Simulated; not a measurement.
# Wannier-function calculation of GaSb

The run: Wannier-function calculation of GaSb (Pm-3m, 2 atoms in the cell). Method and program: maximally localised Wannier functions of r2SCAN bands, plane waves, PAW, no spin polarisation.

The structure was built on a prototype by a generator. The geometry comes from this level: r2SCAN. It belongs to a series of runs on one base structure; here: anion p. Figures and captions count atoms from 1; the log counts them from 0 in places.

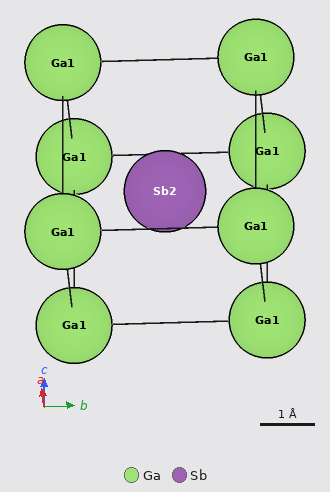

The input geometry (spheres-only view of the cell of the calculation, seen at an oblique angle; atoms are numbered from 1 in the order of the input).

### Input
```yaml
crystal:
  lattice:
    - [3.5818184809, 0.0, 0.0]
    - [0.0, 3.5818184809, 0.0]
    - [0.0, 0.0, 3.5818184809]
  atoms:
    - { symbol: Ga, position: [0.0, 0.0, 0.0] }
    - { symbol: Sb, position: [0.5, 0.5, 0.5] }
kpoints:
  mp_grid: { grid: [6, 6, 6] }
  band_path:
    path:
      - [[0.0, 0.0, 0.0], [1.076688462136e-50, 0.5, 1.011909958075e-68], [0.5, 0.5, 5.37696132475e-35], [0.0, 0.0, 0.0], [0.5, 0.5, 0.5], [1.076688462136e-50, 0.5, 1.011909958075e-68]]
      - [[0.5, 0.5, 0.5], [0.5, 0.5, 5.37696132475e-35]]
    npoints: 10
hamiltonian:
  xc: r2scan
scf:
  occupations: { method: fermi_dirac, width: 0.02 }
  n_extra_bands: 6
output:
  forces: false
  stress: false
  eigenvalues: true
  wannier:
    kmesh: [6, 6, 6]
    projections: [{ species: Sb, l: p, shell: 5 }]
    minimise: true
    write_hr: true
    conv_tol: 1.0e-08
    max_iter: 3000
  write_density: true
  write_potential: true
  elf: true
  volumetric_format: npy
```

### File wannier.win
```
! dft wannier90 interface
! projections by site (counted from 0) and shell: 1 5P
! states of the run's bands (counted from 1): combinations of 11-15
! their least projectability: 0.7689
num_bands = 3
num_wann  = 3
num_iter  = 2000
conv_tol = 1e-8
conv_window = 5
guiding_centres = true
write_hr = true

begin unit_cell_cart
Ang
             3.5818184809                      0.0                      0.0
                      0.0             3.5818184809                      0.0
                      0.0                      0.0             3.5818184809
end unit_cell_cart

begin atoms_frac
Ga                       0.0                      0.0                      0.0
Sb                       0.5                      0.5                      0.5
end atoms_frac

mp_grid = 6 6 6
```

Run on 4 threads of Arm Neoverse V1, 24 GiB of memory available, shared host.

Launch command:
```bash
dft run input.yaml --threads 4 --pin off --max-ram 3686MiB --backend cpu --events-out ev --progress --plain --runs-dir out
```

### Output
```
scf.n_extra_bands = 6 over 14 filled bands (N_el = 28.0): the run solves 20 bands
Engine: dft, aarch64-unknown-linux-gnu
Pseudopotentials: kind: paw
Pseudopotential: Ga, paw, valence charge 13, recommended cutoff 500 eV (meta_gga), Ga.paw
Pseudopotential: Sb, paw, valence charge 15, recommended cutoff 500 eV (meta_gga), Sb.paw
Functional definition: r2SCAN
  parameter k0 = 0.174
  parameter k1 = 0.065
  parameter a1 = 4.9479
  exchange = r2scan_x(k0 = k0, k1 = k1, a1 = a1)
  correlation = r2scan_c
Crystal: 2 atoms, lattice volume = 45.953 Å³
Basis set: ecut = 500 eV, 1189 PW (Γ), exchange–correlation on 108×108×108 points (64 copies of the dense FFT grid, shifted against one another)
Bands: 20, of which v1, the nominal top of the filled ones, is band 14 counted from 1 (13 counted from 0)
Symmetry: 48 space group operations
Space group: Pm-3m (ITA 221), of the structure as read, at distance tolerance 3.6e-5 Å
k-points: 20 of 216
Non-local potential: Ga, projectors of the file, l = 0: 2, l = 1: 2, l = 2: 3, l = 3: 1
Non-local potential: Sb, projectors of the file, l = 0: 2, l = 1: 2, l = 2: 2, l = 3: 2
PAW form: soft (Blöchl's): semilocal exchange-correlation on the pseudo side does not see the compensation charge
PAW frozen core: Ga, regenerated for the run's functional (the file was generated under x = pbe(κ = 0.804, μ = 0.2195149727645171), c = pbe(β = 0.06672455060314922))
PAW frozen core: Sb, regenerated for the run's functional (the file was generated under x = pbe(κ = 0.804, μ = 0.2195149727645171), c = pbe(β = 0.06672455060314922))
PAW one-centre angular grid: Ga, 590 points (default); XC on 160 Gauss nodes
PAW one-centre angular grid: Sb, 590 points (default); XC on 160 Gauss nodes
Initial density: superposition of atomic densities (neutral atoms: chi_scale 0, normalization atom), corrected by the library's trained network
Initial wavefunctions: pseudopotential atomic-orbital guess
Functional: x = r2scan, c = r2scan; τ floored in thin density (d = 2e-4 eV/Å³)
SCF iter   1: F=—  HF=-10288.837756 eV  |F-HF|=—  |Δ(HF+E_count)|=         —  Δρ=7.68e-3  dr2=9.05e-3  dr2_τ=4.79e-4  ethr=1.77e-3  ⟨swp⟩=7.2  Hψ=2211  notcnv=0
preconditioner: auto → Kerker (q_TF=auto, 2.512 Å⁻¹)  [metal: Δε(μ)=0.033 eV  Ē_g=16.995 eV  σ=0.020 eV  W_gap=0.38  n_scr=18 (ndim 8)  ℏωp=23.2 eV  f_vac=0.000  D(μ)=2.36/eV (n_scr^D=26)]
SCF iter   2: F=—  HF=-10288.855680 eV  |F-HF|=—  |Δ(HF+E_count)|=   1.79e-2  Δρ=3.23e-3  dr2=4.18e-3  dr2_τ=4.35e-5  ethr=3.23e-5  ⟨swp⟩=2.5  Hψ=851  notcnv=0  defer=25
SCF iter   3: F=—  HF=-10288.856348 eV  |F-HF|=—  |Δ(HF+E_count)|=   6.68e-4  Δρ=2.21e-3  dr2=1.88e-3  dr2_τ=1.54e-5  ethr=1.49e-5  ⟨swp⟩=2.9  Hψ=636  notcnv=0  defer=25
SCF iter   4: F=—  HF=-10288.856992 eV  |F-HF|=—  |Δ(HF+E_count)|=   6.43e-4  Δρ=4.88e-4  dr2=8.17e-5  dr2_τ=2.84e-6  ethr=6.71e-6  ⟨swp⟩=2.0  Hψ=550  notcnv=0  defer=25
SCF iter   5: F=—  HF=-10288.857027 eV  |F-HF|=—  |Δ(HF+E_count)|=   3.58e-5  Δρ=1.99e-4  dr2=3.22e-5  dr2_τ=3.74e-7  ethr=2.92e-7  ⟨swp⟩=2.0  Hψ=558  notcnv=0  defer=25
SCF iter   6: F=—  HF=-10288.857048 eV  |F-HF|=—  |Δ(HF+E_count)|=   2.03e-5  Δρ=5.19e-5  dr2=1.94e-6  dr2_τ=2.33e-8  ethr=1.15e-7  ⟨swp⟩=2.0  Hψ=459  notcnv=0  defer=25
SCF iter   7: F=-10288.857049 eV  HF=-10288.857049 eV  |F-HF|=1.56e-8  |Δ(HF+E_count)|=   1.75e-6  Δρ=8.26e-6  dr2=3.02e-8  dr2_τ=3.95e-10  ethr=3.57e-10  ⟨swp⟩=6.0  Hψ=1629  notcnv=0
SCF 1 converged in 7 iterations: F = -10288.857049 eV  dr2 = 3.02e-8
  greatest PAW one-centre occupation: 0.994 electrons in one spin orbital (limit 2), on the Ga atom at site 0 (counted from 0), in its partial waves of l = 2
```

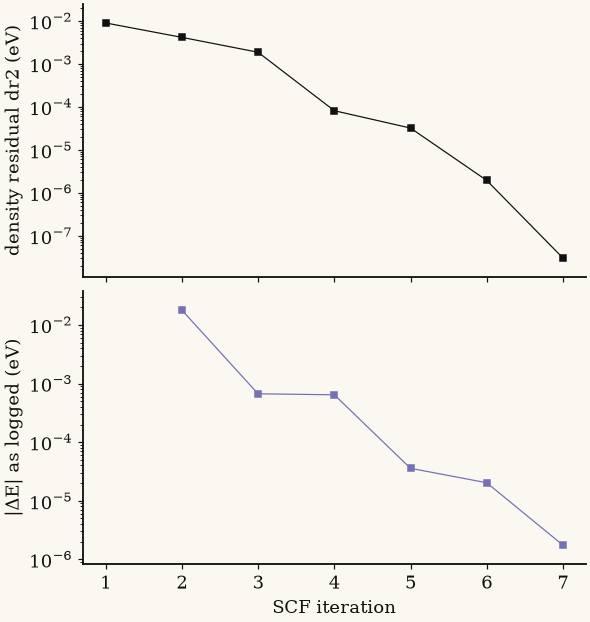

Convergence of the self-consistent field: density residual dr2 and size of the energy change against the SCF iteration. The residual falls at every step.

```
NSCF: frozen V_eff on 62 k-points
NSCF: frozen V_eff on 23 k-points
WARN: eigensolver did not converge in 2 slots of this pass, the one above among them; of largest residual over every band (k=22): 2 band(s) unlocked (lowest unlocked band 18, counted from 0; max residual 6.21e-3 eV among the unlocked bands, 6.21e-3 eV over every band); of lowest unlocked band (k=22): band 18
the Wannier pass solved 23 of the 216 points of its mesh, and has the states at the others by symmetry: states obtained by the crystal's operations at points that were solved too leave a residual of 2.05e-13 eV (read by the count's bands and the next), within 4.76e-6 eV
NSCF: frozen V_eff on 23 k-points
WARN: eigensolver did not converge in 2 slots of this pass, the one above among them; of largest residual over every band (k=22): 2 band(s) unlocked (lowest unlocked band 18, counted from 0; max residual 6.21e-3 eV among the unlocked bands, 6.21e-3 eV over every band); of lowest unlocked band (k=22): band 18
the Wannier pass solved 23 of the 216 points of its mesh, and has the states at the others by symmetry: states obtained by the crystal's operations at points that were solved too leave a residual of 2.15e-13 eV (read by the count's bands and the next), within 4.76e-6 eV
SCF converged after 7 iterations
Free energy (F): -10288.857049 eV
Harris-Foulkes:  -10288.857049 eV  (|F-HF|=1.56e-8)
Internal energy: -10288.853663 eV  (E = F + TS)
E sigma→0 (E₀):  -10288.855356 eV
Entropy (-TS):   -0.003387 eV (-1.693 meV/atom)
Fermi energy:    10.677785 eV
--- Per-component energies (eV) ---
  E_band       = -195.158117
  E_kinetic    = 319.843217
  E_local      = -3231.036949  (includes V_loc(G=0)·N_el)
  E_nonlocal   = 786.217012
  E_hartree    = 1502.545089
  E_xc         = -189.633734
  E_vxc        = -162.550072  (∫ρ·V_xc dr)
  E_paw        = -6600.887423  (= ΣΔE_a)
  E_vpaw       = -923.096535  (= ΣTr[D̂ρ^β])
  E_aug_tail   = -0.000045  (compensation charges beyond the density's cutoff)
  E_vtau       = 10.383571  (kinetic-family band-sum trace: ∫τ·v_τ [+ j·A + Jᵃ·Aᵃ] dr)
  E_ewald      = -2875.753797
  E_core_change = -0.147033  (= ΣΔE_core)
  E_smearing   = -0.003387  (= −TS)
  E_closure    = 0.000000  (closes the sum)
  Σ components = -10288.857049   (vs F -10288.857049, Δ=0.00e0)
--- Band table (eV; the first three rows and the last of 20) ---
  k-point 0: bands = ["-19.3008", "-19.3008", "-19.2631", "-19.2631", "-19.2631", "-4.7088", "-4.7088", "-4.6579", "-4.6579", "-4.6579", "-2.1443", "8.8230", "10.0208", "10.0208", "10.0208", "15.1519", "15.1519", "19.9765", "19.9765", "19.9765"]
  k-point 1: bands = ["-19.3004", "-19.2906", "-19.2660", "-19.2660", "-19.2628", "-4.7079", "-4.6965", "-4.6648", "-4.6648", "-4.6578", "-1.8154", "6.6426", "10.3857", "10.3857", "10.9118", "15.4470", "17.3429", "18.4665", "18.5775", "18.5775"]
  k-point 2: bands = ["-19.2996", "-19.2718", "-19.2718", "-19.2703", "-19.2622", "-4.7060", "-4.6785", "-4.6785", "-4.6725", "-4.6575", "-0.8779", "3.9009", "11.4153", "11.4153", "11.9953", "15.8496", "16.0970", "16.0970", "16.3266", "20.0917"]
  k-point 19: bands = ["-19.2870", "-19.2870", "-19.2870", "-19.2372", "-19.2372", "-4.7198", "-4.7198", "-4.7198", "-4.6207", "-4.6207", "3.2946", "7.2747", "8.0863", "8.0863", "8.0863", "10.0226", "10.0226", "10.0226", "30.8137", "30.8137"]
Wannier search: line search 1 of at most 3000: gauge-dependent spread (as the search counts it) 1.0828332 Å², largest recent change 1.4e-3 Å² and fall left 1.2e-6 Å² against conv_tol 1.0e-8 Å², 0 stops escaped
```

### File rho_z.tsv
```
# z_ang	rho[e/angstrom^3]
# format = dft-planar-average/11
# lattice	3.581818481	0.000000000	0.000000000
# lattice	0.000000000	3.581818481	0.000000000
# lattice	0.000000000	0.000000000	3.581818481
# sites	2
# site	31	0.000000000	0.000000000	0.000000000
# site	51	1.790909240	1.790909240	1.790909240
0.000000	1.407096e0
0.132660	1.204832e0
0.265320	7.921261e-1
0.397980	4.655220e-1
0.530640	3.045042e-1
0.663300	2.453595e-1
0.795960	2.311722e-1
0.928620	2.423674e-1
1.061280	2.804787e-1
1.193939	3.617086e-1
1.326599	5.112105e-1
1.459259	7.362064e-1
1.591919	9.874229e-1
1.724579	1.159397e0
1.857239	1.159397e0
1.989899	9.874229e-1
2.122559	7.362064e-1
2.255219	5.112105e-1
2.387879	3.617086e-1
2.520539	2.804787e-1
2.653199	2.423674e-1
2.785859	2.311722e-1
2.918519	2.453595e-1
3.051179	3.045042e-1
3.183839	4.655220e-1
3.316499	7.921261e-1
3.449159	1.204832e0
```

### File v_z.tsv
```
# z_ang	v_es[eV]	v_tot[eV]
# format = dft-planar-average/11
# xc	r2scan
# density_cutoff_ev	2000
# datasets	Ga=:simpson_from_first_knot:soft:shift=0	Sb=:simpson_from_first_knot:soft:shift=0
# lattice	3.581818481	0.000000000	0.000000000
# lattice	0.000000000	3.581818481	0.000000000
# lattice	0.000000000	0.000000000	3.581818481
# sites	2
# site	31	0.000000000	0.000000000	0.000000000
# site	51	1.790909240	1.790909240	1.790909240
0.000000	6.625982e0	-3.902127e0
0.132660	6.688555e0	-3.514500e0
0.265320	6.870287e0	-3.412534e0
0.397980	7.152198e0	-3.256219e0
0.530640	7.499076e0	-2.896095e0
0.663300	7.818599e0	-2.666432e0
0.795960	7.905137e0	-2.640866e0
0.928620	7.571826e0	-3.135360e0
1.061280	6.837451e0	-4.089156e0
1.193939	5.978172e0	-5.211125e0
1.326599	5.221192e0	-6.208808e0
1.459259	4.639509e0	-7.057632e0
1.591919	4.254323e0	-7.544993e0
1.724579	4.063971e0	-7.985791e0
1.857239	4.063971e0	-7.985791e0
1.989899	4.254323e0	-7.544993e0
2.122559	4.639509e0	-7.057632e0
2.255219	5.221192e0	-6.208808e0
2.387879	5.978172e0	-5.211125e0
2.520539	6.837451e0	-4.089156e0
2.653199	7.571826e0	-3.135360e0
2.785859	7.905137e0	-2.640866e0
2.918519	7.818599e0	-2.666432e0
3.051179	7.499076e0	-2.896095e0
3.183839	7.152198e0	-3.256219e0
3.316499	6.870287e0	-3.412534e0
3.449159	6.688555e0	-3.514500e0
```

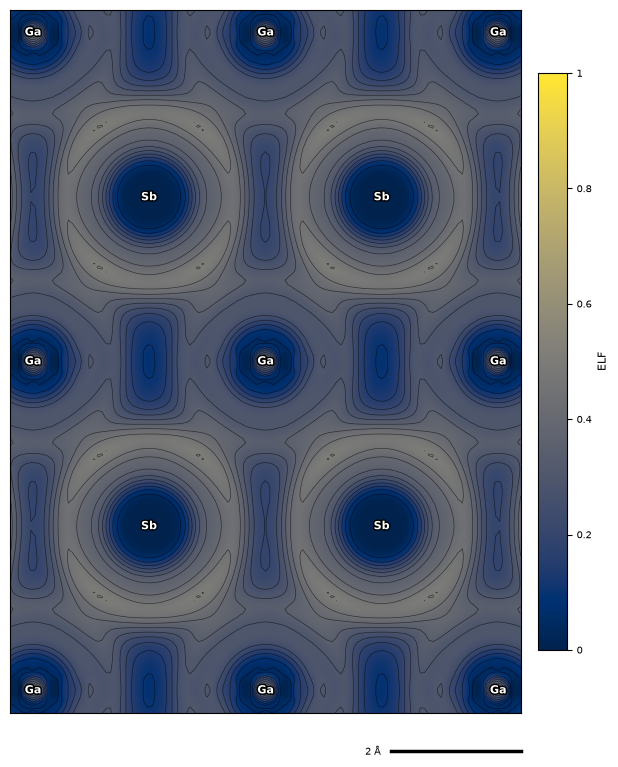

ELF on the (110) plane of the conventional cell. The plane passes through Ga and Sb nuclei. Ga–Sb (3.10 Å): the ELF is about 0.45 at the midpoint. The strong features right at Ga lie inside the PAW spheres (semicore, d or f shells) and say nothing about bonding. The fields are those of the smooth PAW valence density.

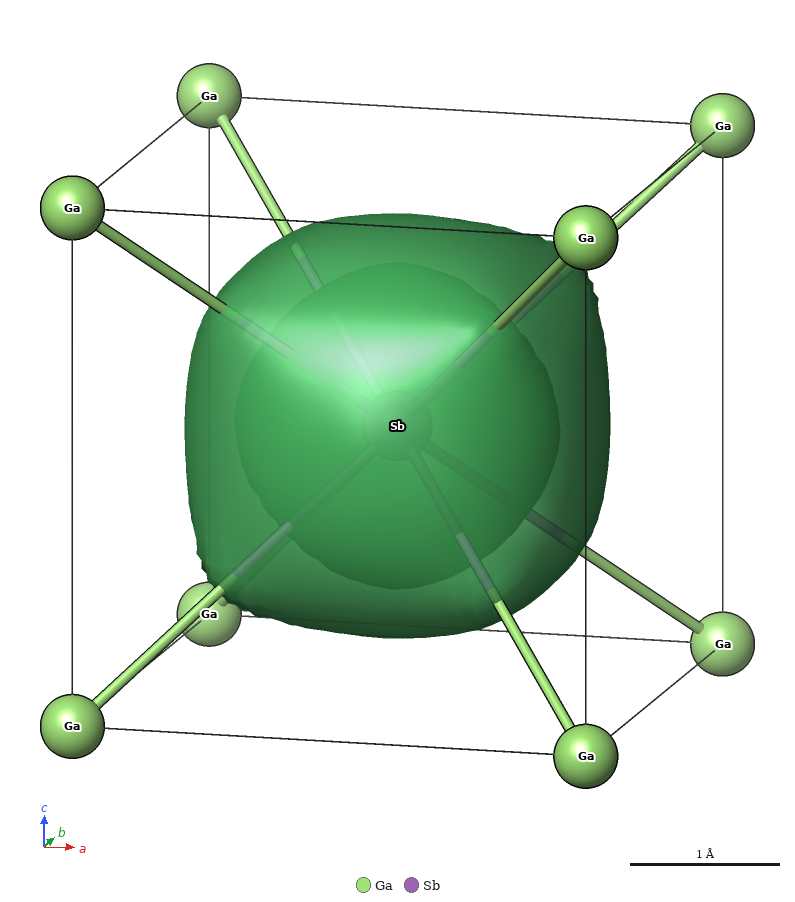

Isosurface of the electron localisation function at 0.4 (green), seen slightly off an axis. Core shells and regions of very low density are left out. Sticks mark near contacts. The outline is the cell set on symmetry axes. Along the contacts the grid gives the following. Ga–Sb (3.10 Å): the ELF is about 0.45 at the midpoint.

### Summary

```json
{"quantity": "outcome", "value": "converged"}
{"quantity": "space group (tolerance 0.01 Å)", "value": "Pm-3m (221)"}
{"quantity": "electrons treated", "value": "28"}
{"quantity": "free energy", "value": "−10288.8570 eV"}
{"quantity": "total spread of the Wannier functions", "value": "15.667 Å²"}
{"quantity": "Fermi energy", "value": "10.678 eV"}
{"quantity": "band gap", "value": "none (metallic)"}
{"quantity": "wall time", "value": "3.3 s (CPU time 12 s)"}
{"quantity": "peak memory", "value": "0.44 GiB"}
```

### Remarks

Warnings of the run: the eigensolver left some states unconverged.
